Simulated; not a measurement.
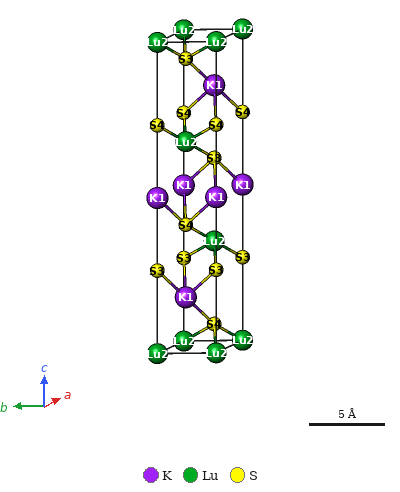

Fig. 1: The input geometry of run 1 (ball-and-stick view of the cell 3 times as large as that of the calculation, set on its symmetry axes, seen at an oblique angle; atoms are numbered from 1 in the order of the input). An atom can appear more than once, as a periodic image.

# What a change does: single-point calculation on KLuS2

System: KLuS2 (R-3m, 4 atoms in the cell).
Method of run 1: DFT r2SCAN, scalar-relativistic, plane waves, PAW, no spin polarisation.

Text and figures count atoms from 1; the logs count them from 0 in places.

## Input, run 1
```yaml
crystal:
  lattice:
    - [1.9856527029, 1.1464171225, 7.208677032]
    - [-1.9856527029, 1.1464171225, 7.208677032]
    - [0.0, -2.292834245, 7.208677032]
  atoms:
    - { symbol: K, position: [0.5, 0.5, 0.5] }
    - { symbol: Lu, position: [0.0, 0.0, 0.0] }
    - { symbol: S, position: [0.2667, 0.2667, 0.2667] }
    - { symbol: S, position: [0.7333, 0.7333, 0.7333] }
basis:
  ecutwfc: 500
  ecutrho_ratio: 4
kpoints:
  mp_grid: { grid: [10, 10, 10] }
hamiltonian:
  xc: r2scan
scf:
  occupations: { method: gaussian, width: 0.05 }
output:
  forces: true
  stress: true
  eigenvalues: true
```

Command:
```bash
dft run input.yaml --threads 4 --pin off --max-ram 9216MiB --backend cpu --events-out ev --progress --plain --runs-dir out
```

Hardware: 4 threads of Intel Xeon @ 2.50GHz (Skylake/Cascade Lake), 12 GiB of memory available, shared host.

## Output, shortened to warnings, some set-up lines, iterations and results (run 1)
```
Basis set: ecut = 500 eV, 2499 PW (Γ), FFT grids on a1−a3, a2−a3, a3, exchange–correlation on 120×120×240 points (64 copies of the dense FFT grid, shifted against one another)
Symmetry: 12 space group operations
k-points: 116 of 1000
Initial density: superposition of atomic densities (neutral atoms: chi_scale 0, normalization atom), corrected by the library's trained network
[...]
SCF iter   1: F=—  HF=-18106.361644 eV  |F-HF|=—  |Δ(HF+E_count)|=         —  Δρ=6.18e-3  dr2=2.25e-2  dr2_τ=2.56e-2  ethr=1.77e-3  ⟨swp⟩=7.1  Hψ=14421  notcnv=0
SCF iter   2: F=—  HF=-18106.390350 eV  |F-HF|=—  |Δ(HF+E_count)|=   2.87e-2  Δρ=4.29e-3  dr2=1.26e-2  dr2_τ=2.92e-3  ethr=4.90e-5  ⟨swp⟩=3.2  Hψ=8710  notcnv=0  defer=116
SCF iter   3: F=—  HF=-18106.380157 eV  |F-HF|=—  |Δ(HF+E_count)|=   1.02e-2  Δρ=2.39e-3  dr2=3.61e-3  dr2_τ=1.58e-4  ethr=2.74e-5  ⟨swp⟩=2.1  Hψ=6260  notcnv=0
SCF iter   4: F=—  HF=-18106.380231 eV  |F-HF|=—  |Δ(HF+E_count)|=   7.33e-5  Δρ=3.78e-4  dr2=1.62e-4  dr2_τ=2.79e-5  ethr=7.86e-6  ⟨swp⟩=2.0  Hψ=6728  notcnv=0
SCF iter   5: F=—  HF=-18106.380237 eV  |F-HF|=—  |Δ(HF+E_count)|=   6.32e-6  Δρ=1.43e-4  dr2=1.69e-5  dr2_τ=8.37e-7  ethr=3.53e-7  ⟨swp⟩=2.0  Hψ=4418  notcnv=0
SCF iter   6: F=—  HF=-18106.380242 eV  |F-HF|=—  |Δ(HF+E_count)|=   5.37e-6  Δρ=2.08e-5  dr2=2.92e-7  dr2_τ=2.26e-8  ethr=3.68e-8  ⟨swp⟩=2.0  Hψ=5800  notcnv=0
SCF iter   7: F=-18106.380242 eV  HF=-18106.380242 eV  |F-HF|=4.68e-9  |Δ(HF+E_count)|=   1.88e-7  Δρ=2.90e-6  dr2=1.34e-8  dr2_τ=1.90e-9  ethr=2.17e-10  ⟨swp⟩=6.6  Hψ=15054  …
SCF 1 converged in 7 iterations: F = -18106.380242 eV  dr2 = 1.34e-8
SCF converged after 7 iterations
Free energy (F): -18106.380242 eV
Harris-Foulkes:  -18106.380242 eV  (|F-HF|=4.68e-9)
Internal energy: -18106.380242 eV  (E = F + TS)
E sigma→0 (E₀):  -18106.380242 eV
Fermi energy:    8.111296 eV
--- Per-component energies (eV) ---
  E_band       = -216.580703
  E_kinetic    = 888.610572
  E_local      = -9519.287821  (includes V_loc(G=0)·N_el)
  E_nonlocal   = 638.409483
  E_hartree    = 4040.929971
  E_xc         = -534.875061
  E_vxc        = -670.925116  (∫ρ·V_xc dr)
  E_paw        = -9389.829218  (= ΣΔE_a)
  E_vpaw       = 329.007136  (= ΣTr[D̂ρ^β])
  E_aug_tail   = 0.000014  (compensation charges beyond the density's cutoff)
  E_vtau       = 35.736779  (kinetic-family band-sum trace: ∫τ·v_τ [+ j·A + Jᵃ·Aᵃ] dr)
  E_ewald      = -4230.599988
  E_core_change = 0.261804  (= ΣΔE_core)
  E_smearing   = -0.000000  (= −TS)
  E_closure    = -0.000000  (closes the sum)
  Σ components = -18106.380242   (vs F -18106.380242, Δ=0.00e0)
--- Forces (eV/Å), atoms counted from 1 ---
  atom   1  K     -0.00000000     0.00000000     0.00000000
  atom   2  Lu    -0.00000000     0.00000000     0.00000000
  atom   3  S      0.00000000     0.00000000     0.00051494
  atom   4  S      0.00000000     0.00000000    -0.00051494
  max |Σ_I F_I| component: 5.78e-19 eV/Å
--- Stress (GPa, compression-positive) ---
       -0.305608       0.000000       0.000000
        0.000000      -0.305608      -0.000000
        0.000000      -0.000000       0.836312
  P = ⅓ Tr σ = 0.0750 GPa (0.750 kbar)
```

The input of run 2 differs as follows (lines with − go, lines with + come):
```diff
-    - [1.9856527029, 1.1464171225, 7.208677032]
-    - [-1.9856527029, 1.1464171225, 7.208677032]
-    - [0.0, -2.292834245, 7.208677032]
+    - [1.985652702868, 1.146417122518, 7.208677032]
+    - [-1.985652702868, 1.146417122518, 7.208677032]
+    - [0.0, -2.292834245036, 7.208677032]
-  ecutrho_ratio: 4
+  ecutrho_ratio: 12
-  mp_grid: { grid: [10, 10, 10] }
+  mp_grid: { grid: [7, 7, 7] }
-  eigenvalues: true
```

Predict how the results change.

The free energy of run 2 is 0.08 meV per atom higher, the joint effect of these numerical settings. The number of SCF iterations is the same. The irreducible k-points go from 116 to 44.

## Output, shortened to warnings, some set-up lines, iterations and results (run 2)
```
Basis set: ecut = 500 eV, 2499 PW (Γ), FFT grids on a1−a3, a2−a3, a3, exchange–correlation on 216×216×384 points (64 copies of the dense FFT grid, shifted against one another)
Symmetry: 12 space group operations
k-points: 44 of 343
Initial density: superposition of atomic densities (neutral atoms: chi_scale 0, normalization atom), corrected by the library's trained network
[...]
SCF iter   1: F=—  HF=-18106.361408 eV  |F-HF|=—  |Δ(HF+E_count)|=         —  Δρ=6.18e-3  dr2=2.25e-2  dr2_τ=2.56e-2  ethr=1.77e-3  ⟨swp⟩=6.1  Hψ=5032  notcnv=0
SCF iter   2: F=—  HF=-18106.390154 eV  |F-HF|=—  |Δ(HF+E_count)|=   2.87e-2  Δρ=4.28e-3  dr2=1.26e-2  dr2_τ=2.91e-3  ethr=4.90e-5  ⟨swp⟩=3.1  Hψ=3271  notcnv=0
SCF iter   3: F=—  HF=-18106.380003 eV  |F-HF|=—  |Δ(HF+E_count)|=   1.02e-2  Δρ=2.40e-3  dr2=3.66e-3  dr2_τ=1.59e-4  ethr=2.73e-5  ⟨swp⟩=2.0  Hψ=2372  notcnv=0
SCF iter   4: F=—  HF=-18106.380058 eV  |F-HF|=—  |Δ(HF+E_count)|=   5.51e-5  Δρ=3.81e-4  dr2=1.57e-4  dr2_τ=2.82e-5  ethr=7.96e-6  ⟨swp⟩=2.0  Hψ=2552  notcnv=0
SCF iter   5: F=—  HF=-18106.380069 eV  |F-HF|=—  |Δ(HF+E_count)|=   1.17e-5  Δρ=1.44e-4  dr2=1.67e-5  dr2_τ=8.39e-7  ethr=3.42e-7  ⟨swp⟩=2.0  Hψ=1725  notcnv=0
SCF iter   6: F=—  HF=-18106.379925 eV  |F-HF|=—  |Δ(HF+E_count)|=   1.44e-4  Δρ=2.07e-5  dr2=2.97e-7  dr2_τ=2.39e-8  ethr=3.64e-8  ⟨swp⟩=2.0  Hψ=2200  notcnv=0
SCF iter   7: F=-18106.379925 eV  HF=-18106.379925 eV  |F-HF|=3.21e-9  |Δ(HF+E_count)|=   1.77e-7  Δρ=2.87e-6  dr2=1.43e-8  dr2_τ=1.62e-9  ethr=2.17e-10  ⟨swp⟩=5.0  Hψ=4825  …
SCF 1 converged in 7 iterations: F = -18106.379925 eV  dr2 = 1.43e-8
SCF converged after 7 iterations
Free energy (F): -18106.379925 eV
Harris-Foulkes:  -18106.379925 eV  (|F-HF|=3.21e-9)
Internal energy: -18106.379925 eV  (E = F + TS)
E sigma→0 (E₀):  -18106.379925 eV
Fermi energy:    8.136378 eV
--- Per-component energies (eV) ---
  E_band       = -216.582195
  E_kinetic    = 888.613141
  E_local      = -9519.287985  (includes V_loc(G=0)·N_el)
  E_nonlocal   = 638.409048
  E_hartree    = 4040.928797
  E_xc         = -534.876026
  E_vxc        = -670.926338  (∫ρ·V_xc dr)
  E_paw        = -9389.828717  (= ΣΔE_a)
  E_vpaw       = 329.007460  (= ΣTr[D̂ρ^β])
  E_aug_tail   = 0.000000  (compensation charges beyond the density's cutoff)
  E_vtau       = 35.736764  (kinetic-family band-sum trace: ∫τ·v_τ [+ j·A + Jᵃ·Aᵃ] dr)
  E_ewald      = -4230.599988
  E_core_change = 0.261804  (= ΣΔE_core)
  E_smearing   = -0.000000  (= −TS)
  E_closure    = 0.000000  (closes the sum)
  Σ components = -18106.379925   (vs F -18106.379925, Δ=0.00e0)
--- Forces (eV/Å), atoms counted from 1 ---
  atom   1  K      0.00000000     0.00000000    -0.00000000
  atom   2  Lu     0.00000000     0.00000000     0.00000000
  atom   3  S      0.00000000    -0.00000000     0.00058276
  atom   4  S      0.00000000     0.00000000    -0.00058276
  max |Σ_I F_I| component: 1.08e-19 eV/Å
--- Stress (GPa, compression-positive) ---
       -0.301574       0.000000       0.000000
        0.000000      -0.301574      -0.000000
        0.000000      -0.000000       0.835314
  P = ⅓ Tr σ = 0.0774 GPa (0.774 kbar)
```

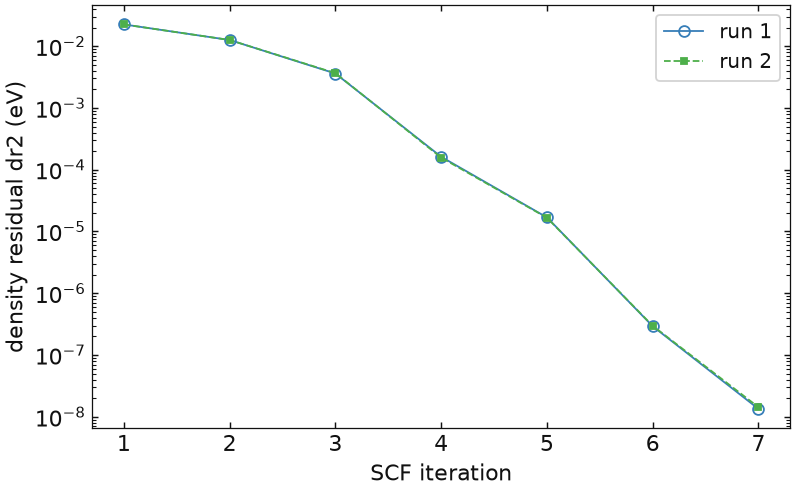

Fig. 2: Convergence of the two runs: density residual dr2 against the SCF iteration. Run 1 takes 7 iterations in all, and run 2 takes 7.

## The two runs side by side

| quantity | run 1 | run 2 |
| --- | --- | --- |
| outcome | converged | converged |
| free energy per atom (eV) | −4526.5951 | −4526.5950 |
| gap on the mesh (eV) | 2.73 | – |
| pressure (GPa) | 0.08 | 0.08 |
| largest force (eV/Å) | 0.001 | 0.001 |
| SCF iterations | 7 | 7 |
| irreducible k-points | 116 | 44 |
| plane waves at Γ | 2499 | 2499 |
| wall time (shared host) | 12 s | 10 s |

For run 2: These settings are looser than, or depart from, a standard set-up, so the numbers are not reference values for this system.
